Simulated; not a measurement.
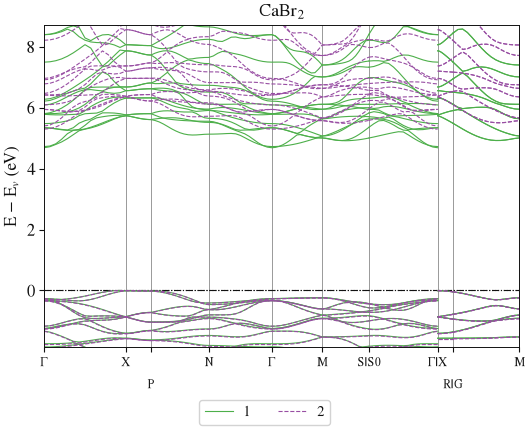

Band structures of CaBr₂, space group I4_1/amd, 6 atoms in the cell, by two methods on the same cell. Each is counted from its own valence-band top.

Which curve is which? The methods: PBE, r2SCAN.

Answer. 1 is PBE; 2 is r2SCAN. PBE gives a gap of 4.68 eV along the path and r2SCAN gives a gap of 5.29 eV along the path.

Settings. PBE: DFT PBE, scalar-relativistic, plane waves, PAW, no spin polarisation, 6×6×6 k mesh, 420 eV cutoff. r2SCAN: DFT r2SCAN, scalar-relativistic, plane waves, PAW, no spin polarisation, 6×6×6 k mesh, 500 eV cutoff.

The structure is an invented one, so it need not be a known or stable phase.

Cost: of two timed runs behind this (inputs of 6 atoms), the shorter took 95 s of wall time and the longer 2.7 min, on one thread of Arm Neoverse V2. The hosts were shared, and the program was a development build.
